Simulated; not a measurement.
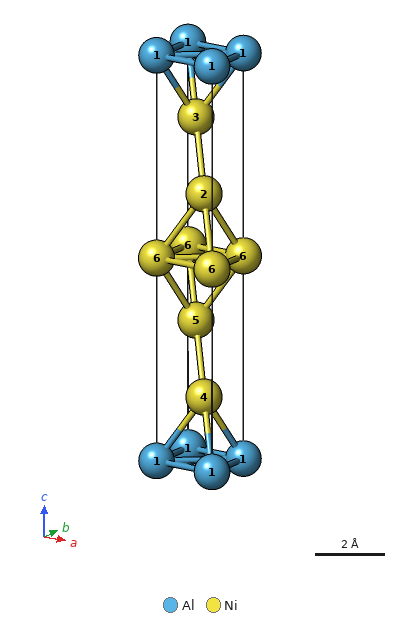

*The starting structure (ball-and-stick view of the cell of the calculation, seen slightly off an axis; atoms are numbered from 1 in the order of the input). An atom can appear more than once, as a periodic image.*

**Geometry relaxation of AlNi5**

- system: AlNi5 (P-3m1, 6 atoms in the cell)
- method: DFT, r2SCAN, paw_fr, spin-orbit coupling

The structure was made by a generator, so it may or may not be a known phase. The run did not end well. Figures and captions count atoms from 1; the log counts them from 0 in places.

## Input
```yaml
crystal:
  lattice:
    - [2.5655691091, 0.0, 0.0]
    - [-1.2827845545, 2.2218480236, 0.0]
    - [0.0, 0.0, 11.9854542344]
  atoms:
    - { symbol: Al, position: [0.0, 0.0, 0.0] }
    - { symbol: Ni, position: [0.6666666667, 0.3333333333, 0.6657343259], spin: 0.53, spin_axis: [0, 0, -1] }
    - { symbol: Ni, position: [0.3333333333, 0.6666666667, 0.8354415304], spin: 0.53, spin_axis: [0, 0, -1] }
    - { symbol: Ni, position: [0.6666666667, 0.3333333333, 0.1645584696], spin: 0.53, spin_axis: [0, 0, -1] }
    - { symbol: Ni, position: [0.3333333333, 0.6666666667, 0.3342656741], spin: 0.53, spin_axis: [0, 0, -1] }
    - { symbol: Ni, position: [0.0, 0.0, 0.5], spin: 0.53, spin_axis: [0, 0, -1] }
kpoints:
  mp_grid: { grid: [18, 18, 4] }
hamiltonian:
  xc: r2scan
  pseudopotentials: { kind: paw_fr }
scf:
  occupations: { method: gaussian, width: 0.1 }
output:
  forces: true
  eigenvalues: true
  stress: true
magnetization:
  noncollinear: true
  spin_orbit: true
relax:
  adjacent_minimum: "off"
  f_tol: 0.01
  max_steps: 80
  cell: { stress_tol: 0.05 }
```

Hardware: 4 threads of Arm Neoverse V2, 24 GiB of memory available, shared host.

Command:
```bash
dft run input.yaml --threads 4 --pin off --max-ram 8192MiB --backend cpu --events-out ev --progress --plain --runs-dir out
```

## What the program printed
```
Engine: dft, aarch64-unknown-linux-gnu
Pseudopotentials: kind: paw_fr
Pseudopotential: Al, paw_fr, valence charge 3, recommended cutoff 500 eV (meta_gga), Al.paw#standard-fr
Pseudopotential: Ni, paw_fr, valence charge 18, recommended cutoff 500 eV (meta_gga), Ni.paw#standard-fr
Functional definition: r2SCAN
  parameter k0 = 0.174
  parameter k1 = 0.065
  parameter a1 = 4.9479
  exchange = r2scan_x(k0 = k0, k1 = k1, a1 = a1)
  correlation = r2scan_c
Crystal: 6 atoms, lattice volume = 68.321 Å³
Basis set: ecut = 500 eV, 1747 PW (Γ), exchange–correlation on 80×80×360 points (64 copies of the dense FFT grid, shifted against one another)
Bands: 112, of which v1, the nominal top of the filled ones, is band 93 counted from 1 (92 counted from 0)
Symmetry: 6 space group operations + 6 with time reversal
Magnetic group: BNS 164.89 (UNI 1319), of the structure as read, at distance tolerance 4.1e-5 Å
k-points: 138 of 1296 (time reversal used)
Projection manifold: j_resolved (fully-relativistic pseudo-atomic orbitals)
Non-local potential: Al, projectors of the file, l = 0: 2, l = 1: 4, l = 2: 2
Non-local potential: Ni, projectors of the file, l = 0: 3, l = 1: 4, l = 2: 6, l = 3: 2
PAW form: soft (Blöchl's): semilocal exchange-correlation on the pseudo side does not see the compensation charge
PAW frozen core: Al, regenerated for the run's functional (the file was generated under x = pbe(κ = 0.804, μ = 0.2195149727645171), c = pbe(β = 0.06672455060314922))
PAW frozen core: Ni, regenerated for the run's functional (the file was generated under x = pbe(κ = 0.804, μ = 0.2195149727645171), c = pbe(β = 0.06672455060314922))
PAW one-centre angular grid: Al, 302 points (default); XC on 224 Gauss nodes
PAW one-centre angular grid: Ni, 590 points (default); XC on 160 Gauss nodes
Initial density: superposition of atomic densities (chi_scale 0.1, normalization cell)
Starting moments: Σ|m| = 2.65 μB on 5 of 6 sites
Initial wavefunctions: pseudopotential atomic-orbital guess
Functional: x = r2scan, c = r2scan; τ floored in thin density (d = 2e-4 eV/Å³)
SCF iter   1: F=—  HF=-29759.269317 eV  |F-HF|=—  |Δ(HF+E_count)|=         —  Δρ=9.83e-2  dr2=6.75e0  dr2_τ=4.84e-2  dr2_m=6.50e-1  ethr=3.10e-3  |M|=2.34e0 ∫|m|=2.52e0 μB  |m|>n=0.0e0 m-floor=0.0e0 τ_xc=6.5e-17  β_m=1.00  ⟨swp⟩=7.2  Hψ=93384  notcnv=0  defer=454
preconditioner: auto → Kerker (q_TF=auto, 2.872 Å⁻¹)  [metal: Δε(μ)=0.002 eV  Ē_g=7.498 eV  σ=0.100 eV  W_gap=0.01  n_scr=16 (ndim 8)  ℏωp=32.7 eV  f_vac=0.000  D(μ)=7.83/eV (n_scr^D=94)]
spin=Noncollinear: Kerker preconditioning applied to the charge; magnetization (m_x, m_y, m_z) channels mix plain (no charge-response kernel on spin).
SCF iter   2: F=—  HF=-29759.348218 eV  |F-HF|=—  |Δ(HF+E_count)|=   7.89e-2  Δρ=1.27e-1  dr2=1.78e1  dr2_τ=1.82e-2  dr2_m=7.86e-1  ethr=3.10e-3  |M|=1.90e0 ∫|m|=2.36e0 μB  |m|>n=0.0e0 m-floor=0.0e0 τ_xc=2.4e-4  β_m=1.00  ⟨swp⟩=3.0  Hψ=31680  notcnv=0  defer=1355  κ⁻¹=1.0e0(r=1)
SCF iter   3: F=—  HF=-29759.359403 eV  |F-HF|=—  |Δ(HF+E_count)|=   1.12e-2  Δρ=6.32e-2  dr2=1.12e0  dr2_τ=1.89e-2  dr2_m=6.26e-1  ethr=3.10e-3  |M|=2.34e0 ∫|m|=2.83e0 μB  |m|>n=0.0e0 m-floor=0.0e0 τ_xc=4.2e-4  β_m=1.00  ⟨swp⟩=2.6  Hψ=27776  notcnv=0  defer=1355  κ⁻¹=8.5e-3(r=2)
SCF iter   4: F=—  HF=-29759.262377 eV  |F-HF|=—  |Δ(HF+E_count)|=   9.70e-2  Δρ=2.43e-2  dr2=6.76e-1  dr2_τ=1.98e-3  dr2_m=1.80e-2  ethr=1.20e-3  |M|=2.44e0 ∫|m|=2.97e0 μB  |m|>n=0.0e0 m-floor=0.0e0 τ_xc=9.4e-4  β_m=1.00  ⟨swp⟩=2.1  Hψ=31878  notcnv=0  defer=1328  κ⁻¹=8.3e-4(r=3)
SCF iter   5: F=—  HF=-29759.277935 eV  |F-HF|=—  |Δ(HF+E_count)|=   1.56e-2  Δρ=2.07e-2  dr2=4.11e-1  dr2_τ=8.60e-4  dr2_m=2.50e-2  ethr=7.27e-4  |M|=2.52e0 ∫|m|=3.08e0 μB  |m|>n=0.0e0 m-floor=0.0e0 τ_xc=1.4e-3  β_m=1.00  ⟨swp⟩=2.0  Hψ=15184  notcnv=0  defer=1328  κ⁻¹=3.0e-4(r=4)
SCF iter   6: F=—  HF=-29759.288240 eV  |F-HF|=—  |Δ(HF+E_count)|=   1.03e-2  Δρ=2.29e-2  dr2=4.50e-1  dr2_τ=1.50e-3  dr2_m=3.73e-2  ethr=4.42e-4  |M|=2.60e0 ∫|m|=3.20e0 μB  |m|>n=0.0e0 m-floor=0.0e0 τ_xc=1.8e-3  β_m=1.00  ⟨swp⟩=2.0  Hψ=21113  notcnv=0  defer=1328  κ⁻¹=6.8e-6(r=5)
SCF iter   7: F=—  HF=-29759.370619 eV  |F-HF|=—  |Δ(HF+E_count)|=   8.24e-2  Δρ=1.15e-2  dr2=6.22e-2  dr2_τ=1.06e-3  dr2_m=1.51e-2  ethr=4.42e-4  |M|=2.71e0 ∫|m|=3.33e0 μB  |m|>n=0.0e0 m-floor=0.0e0 τ_xc=2.1e-3  β_m=1.00  ⟨swp⟩=2.0  Hψ=17407  notcnv=0  defer=1306  κ⁻¹=6.1e-6(r=6)
SCF iter   8: F=—  HF=-29759.391134 eV  |F-HF|=—  |Δ(HF+E_count)|=   2.05e-2  Δρ=9.10e-3  dr2=6.65e-2  dr2_τ=2.05e-4  dr2_m=1.30e-2  ethr=6.68e-5  |M|=2.78e0 ∫|m|=3.43e0 μB  |m|>n=0.0e0 m-floor=0.0e0 τ_xc=2.4e-3  β_m=1.20  ⟨swp⟩=2.1  Hψ=16785  notcnv=0  defer=1283
Mixer restart at iter 8: flushing history
spin-set hold released at iteration 8 (site moments contracting): the magnetisation degrees of freedom join the quasi-Newton model from the next iteration; the mixer history was flushed
SCF iter   9: F=—  HF=-29759.391441 eV  |F-HF|=—  |Δ(HF+E_count)|=   3.07e-4  Δρ=7.91e-3  dr2=3.38e-2  dr2_τ=1.02e-4  dr2_m=3.96e-3  ethr=6.68e-5  |M|=2.82e0 ∫|m|=3.49e0 μB  |m|>n=0.0e0 m-floor=0.0e0 τ_xc=2.8e-3  β_m=1.20  ⟨swp⟩=2.0  Hψ=16349  notcnv=0  defer=1283  κ⁻¹=1.0e0(r=1)
SCF iter  10: F=—  HF=-29759.418777 eV  |F-HF|=—  |Δ(HF+E_count)|=   2.73e-2  Δρ=7.84e-3  dr2=1.14e-1  dr2_τ=8.91e-5  dr2_m=7.93e-3  ethr=3.64e-5  |M|=2.87e0 ∫|m|=3.55e0 μB  |m|>n=0.0e0 m-floor=0.0e0 τ_xc=2.8e-3  β_m=1.20  ⟨swp⟩=1.9  Hψ=17884  notcnv=0  defer=1283  κ⁻¹=6.0e-3(r=2)
SCF iter  11: F=—  HF=-29759.449533 eV  |F-HF|=—  |Δ(HF+E_count)|=   3.08e-2  Δρ=6.50e-3  dr2=9.14e-2  dr2_τ=4.32e-5  dr2_m=5.36e-3  ethr=3.64e-5  |M|=2.93e0 ∫|m|=3.66e0 μB  |m|>n=0.0e0 m-floor=0.0e0 τ_xc=3.2e-3  β_m=1.20  ⟨swp⟩=2.0  Hψ=16068  notcnv=0  defer=1283  κ⁻¹=2.2e-3(r=3)
SCF iter  12: F=—  HF=-29759.478536 eV  |F-HF|=—  |Δ(HF+E_count)|=   2.90e-2  Δρ=6.35e-3  dr2=8.13e-2  dr2_τ=2.85e-5  dr2_m=3.40e-3  ethr=3.64e-5  |M|=3.02e0 ∫|m|=3.80e0 μB  |m|>n=0.0e0 m-floor=0.0e0 τ_xc=3.7e-3  β_m=1.20  ⟨swp⟩=2.0  Hψ=26209  notcnv=0  defer=1279  κ⁻¹=2.2e-3(r=4)
SCF iter  13: F=—  HF=-29759.483138 eV  |F-HF|=—  |Δ(HF+E_count)|=   4.60e-3  Δρ=5.00e-3  dr2=5.00e-2  dr2_τ=1.88e-5  dr2_m=1.78e-3  ethr=3.64e-5  |M|=3.03e0 ∫|m|=3.83e0 μB  |m|>n=0.0e0 m-floor=0.0e0 τ_xc=3.8e-3  β_m=1.20  ⟨swp⟩=1.1  Hψ=16292  notcnv=0  defer=1256  κ⁻¹=3.5e-4(r=5)
SCF iter  14: F=—  HF=-29759.486168 eV  |F-HF|=—  |Δ(HF+E_count)|=   3.03e-3  Δρ=2.77e-3  dr2=5.46e-3  dr2_τ=1.08e-5  dr2_m=5.46e-4  ethr=3.64e-5  |M|=3.05e0 ∫|m|=3.88e0 μB  |m|>n=0.0e0 m-floor=0.0e0 τ_xc=3.9e-3  β_m=1.20  ⟨swp⟩=1.9  Hψ=15118  notcnv=0  defer=1256  κ⁻¹=3.9e-5(r=6)
SCF iter  15: F=—  HF=-29759.486708 eV  |F-HF|=—  |Δ(HF+E_count)|=   5.40e-4  Δρ=2.69e-3  dr2=6.41e-3  dr2_τ=9.16e-6  dr2_m=6.30e-4  ethr=5.87e-6  |M|=3.07e0 ∫|m|=3.91e0 μB  |m|>n=0.0e0 m-floor=0.0e0 τ_xc=4.1e-3  β_m=1.20  ⟨swp⟩=1.5  Hψ=15415  notcnv=0  defer=1257  κ⁻¹=3.6e-5(r=7)
SCF iter  16: F=—  HF=-29759.487096 eV  |F-HF|=—  |Δ(HF+E_count)|=   3.87e-4  Δρ=2.51e-3  dr2=5.80e-3  dr2_τ=6.53e-6  dr2_m=3.42e-4  ethr=5.87e-6  |M|=3.06e0 ∫|m|=3.90e0 μB  |m|>n=0.0e0 m-floor=0.0e0 τ_xc=4.0e-3  β_m=1.20  ⟨swp⟩=1.0  Hψ=14190  notcnv=0  defer=1257  κ⁻¹=1.6e-5(r=8)
SCF iter  17: F=—  HF=-29759.488120 eV  |F-HF|=—  |Δ(HF+E_count)|=   1.02e-3  Δρ=1.06e-3  dr2=4.09e-4  dr2_τ=1.75e-6  dr2_m=4.87e-5  ethr=5.87e-6  |M|=3.07e0 ∫|m|=3.91e0 μB  |m|>n=0.0e0 m-floor=0.0e0 τ_xc=4.2e-3  β_m=1.20  ⟨swp⟩=1.1  Hψ=14517  notcnv=0  defer=1257  κ⁻¹=5.1e-6(r=8)
SCF iter  18: F=—  HF=-29759.488754 eV  |F-HF|=—  |Δ(HF+E_count)|=   6.34e-4  Δρ=9.34e-4  dr2=1.27e-4  dr2_τ=1.43e-6  dr2_m=2.46e-5  ethr=4.40e-7  |M|=3.07e0 ∫|m|=3.90e0 μB  |m|>n=0.0e0 m-floor=0.0e0 τ_xc=4.2e-3  β_m=1.20  ⟨swp⟩=2.0  Hψ=26722  notcnv=0  defer=1257  κ⁻¹=1.8e-5(r=8)
SCF iter  19: F=—  HF=-29759.489238 eV  |F-HF|=—  |Δ(HF+E_count)|=   4.84e-4  Δρ=9.15e-4  dr2=1.57e-4  dr2_τ=1.26e-6  dr2_m=2.43e-5  ethr=1.37e-7  |M|=3.06e0 ∫|m|=3.89e0 μB  |m|>n=0.0e0 m-floor=0.0e0 τ_xc=4.2e-3  β_m=1.20  ⟨swp⟩=2.0  Hψ=27153  notcnv=0  defer=1257  κ⁻¹=7.3e-6(r=8)
SCF iter  20: F=—  HF=-29759.489512 eV  |F-HF|=—  |Δ(HF+E_count)|=   2.74e-4  Δρ=8.79e-4  dr2=1.49e-4  dr2_τ=1.24e-6  dr2_m=2.21e-5  ethr=1.37e-7  |M|=3.06e0 ∫|m|=3.89e0 μB  |m|>n=0.0e0 m-floor=0.0e0 τ_xc=4.3e-3  β_m=1.20  ⟨swp⟩=2.0  Hψ=25992  notcnv=0  defer=1257  κ⁻¹=5.6e-6(r=8)
SCF iter  21: F=—  HF=-29759.490533 eV  |F-HF|=—  |Δ(HF+E_count)|=   1.02e-3  Δρ=6.98e-4  dr2=1.90e-4  dr2_τ=8.56e-7  dr2_m=2.10e-5  ethr=1.37e-7  |M|=3.06e0 ∫|m|=3.89e0 μB  |m|>n=0.0e0 m-floor=0.0e0 τ_xc=4.5e-3  β_m=1.20  ⟨swp⟩=2.6  Hψ=28278  notcnv=0  defer=1257  κ⁻¹=5.0e-6(r=8)
SCF iter  22: F=—  HF=-29759.490601 eV  |F-HF|=—  |Δ(HF+E_count)|=   6.88e-5  Δρ=6.64e-4  dr2=1.08e-4  dr2_τ=9.07e-7  dr2_m=6.15e-6  ethr=1.37e-7  |M|=3.06e0 ∫|m|=3.89e0 μB  |m|>n=0.0e0 m-floor=0.0e0 τ_xc=4.5e-3  β_m=1.20  ⟨swp⟩=2.0  Hψ=27242  notcnv=0  defer=1257  κ⁻¹=1.0e-4(r=8)
SCF iter  23: F=—  HF=-29759.491355 eV  |F-HF|=—  |Δ(HF+E_count)|=   7.54e-4  Δρ=7.65e-4  dr2=6.31e-4  dr2_τ=1.06e-6  dr2_m=8.87e-5  ethr=1.16e-7  |M|=3.06e0 ∫|m|=3.89e0 μB  |m|>n=0.0e0 m-floor=0.0e0 τ_xc=4.9e-3  β_m=1.20  ⟨swp⟩=2.9  Hψ=33376  notcnv=0  defer=1257  κ⁻¹=1.1e-4(r=8)
SCF iter  24: F=—  HF=-29759.491200 eV  |F-HF|=—  |Δ(HF+E_count)|=   1.55e-4  Δρ=3.63e-4  dr2=4.63e-5  dr2_τ=2.38e-7  dr2_m=7.51e-6  ethr=1.16e-7  |M|=3.07e0 ∫|m|=3.90e0 μB  |m|>n=0.0e0 m-floor=0.0e0 τ_xc=4.7e-3  β_m=1.20  ⟨swp⟩=2.0  Hψ=27686  notcnv=0  defer=1257  κ⁻¹=7.7e-5(r=8)
SCF iter  25: F=—  HF=-29759.491396 eV  |F-HF|=—  |Δ(HF+E_count)|=   1.95e-4  Δρ=3.76e-4  dr2=1.63e-4  dr2_τ=2.30e-7  dr2_m=2.15e-5  ethr=4.98e-8  |M|=3.07e0 ∫|m|=3.89e0 μB  |m|>n=0.0e0 m-floor=0.0e0 τ_xc=4.9e-3  β_m=1.20  ⟨swp⟩=2.9  Hψ=30958  notcnv=0  defer=1256  κ⁻¹=3.1e-4(r=8)
SCF iter  26: F=—  HF=-29759.491395 eV  |F-HF|=—  |Δ(HF+E_count)|=   5.04e-7  Δρ=1.55e-4  dr2=9.80e-6  dr2_τ=7.57e-8  dr2_m=2.64e-6  ethr=4.98e-8  |M|=3.06e0 ∫|m|=3.89e0 μB  |m|>n=0.0e0 m-floor=0.0e0 τ_xc=4.8e-3  β_m=1.20  ⟨swp⟩=2.0  Hψ=27492  notcnv=0  defer=1256  κ⁻¹=1.7e-4(r=8)
SCF iter  27: F=—  HF=-29759.491423 eV  |F-HF|=—  |Δ(HF+E_count)|=   2.82e-5  Δρ=1.82e-4  dr2=3.11e-5  dr2_τ=6.53e-8  dr2_m=4.31e-6  ethr=1.05e-8  |M|=3.06e0 ∫|m|=3.89e0 μB  |m|>n=0.0e0 m-floor=0.0e0 τ_xc=4.9e-3  β_m=1.20  ⟨swp⟩=2.8  Hψ=29413  notcnv=0  defer=1256  κ⁻¹=6.6e-5(r=8)
SCF iter  28: F=—  HF=-29759.491432 eV  |F-HF|=—  |Δ(HF+E_count)|=   8.38e-6  Δρ=7.95e-5  dr2=7.79e-6  dr2_τ=8.02e-9  dr2_m=9.91e-7  ethr=1.05e-8  |M|=3.06e0 ∫|m|=3.89e0 μB  |m|>n=0.0e0 m-floor=0.0e0 τ_xc=4.8e-3  β_m=1.20  ⟨swp⟩=2.1  Hψ=27424  notcnv=0  defer=1256  κ⁻¹=8.5e-5(r=8)
SCF iter  29: F=—  HF=-29759.491435 eV  |F-HF|=—  |Δ(HF+E_count)|=   3.59e-6  Δρ=3.03e-5  dr2=1.41e-6  dr2_τ=1.59e-9  dr2_m=1.43e-7  ethr=8.38e-9  |M|=3.06e0 ∫|m|=3.89e0 μB  |m|>n=0.0e0 m-floor=0.0e0 τ_xc=4.9e-3  β_m=1.20  ⟨swp⟩=2.0  Hψ=18543  notcnv=0  defer=1256  κ⁻¹=1.0e-5(r=8)
SCF iter  30: F=—  HF=-29759.491436 eV  |F-HF|=—  |Δ(HF+E_count)|=   3.67e-7  Δρ=2.38e-5  dr2=3.42e-7  dr2_τ=1.23e-9  dr2_m=4.43e-8  ethr=1.52e-9  |M|=3.06e0 ∫|m|=3.89e0 μB  |m|>n=0.0e0 m-floor=0.0e0 τ_xc=4.9e-3  β_m=1.20  ⟨swp⟩=2.0  Hψ=27013  notcnv=0  defer=1256  κ⁻¹=4.1e-6(r=8)
SCF iter  31: F=—  HF=-29759.491436 eV  |F-HF|=—  |Δ(HF+E_count)|=   2.28e-7  Δρ=1.58e-5  dr2=1.19e-7  dr2_τ=7.79e-10  dr2_m=1.26e-8  ethr=3.68e-10  |M|=3.06e0 ∫|m|=3.89e0 μB  |m|>n=0.0e0 m-floor=0.0e0 τ_xc=4.9e-3  β_m=1.20  ⟨swp⟩=2.0  Hψ=26042  notcnv=0  defer=1256  κ⁻¹=2.5e-6(r=8)
```

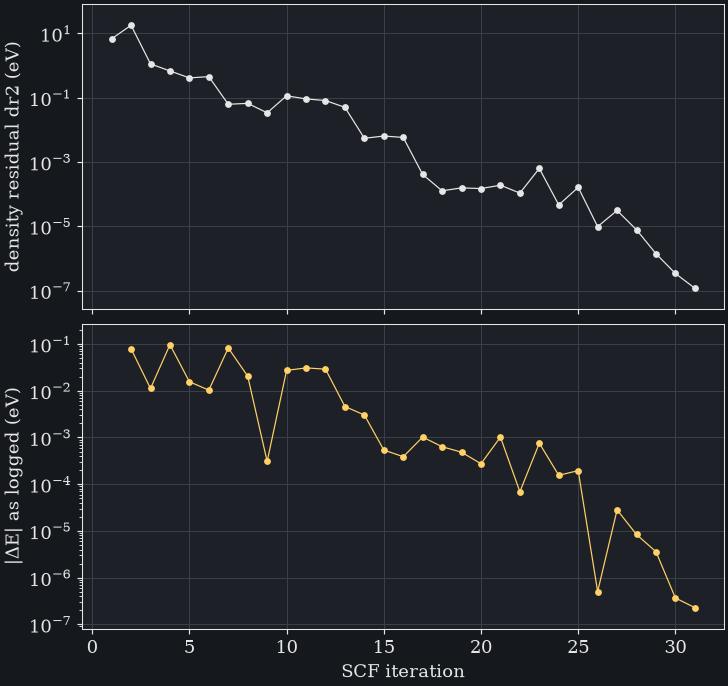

*Convergence of the self-consistent field: density residual dr2 and size of the energy change against the SCF iteration.*

The run ended after 31 iterations.

## Outcome

```tsv
quantity	value
outcome	stopped at the time limit
space group (tolerance 0.01 Å)	P-3m1 (164)
wall time	6.8 min (CPU time 27 min)
peak memory	2.6 GiB
```

Settings noted for this run: hamiltonian.pseudopotentials set to {"kind": "paw_fr"}; magnetization set to {"noncollinear": true, "spin_orbit": true} (from {"spin_polarized": true}); hamiltonian.xc set to r2scan (from pbe); basis.ecutwfc removed. The run was cut off by its time limit, so the output is incomplete.
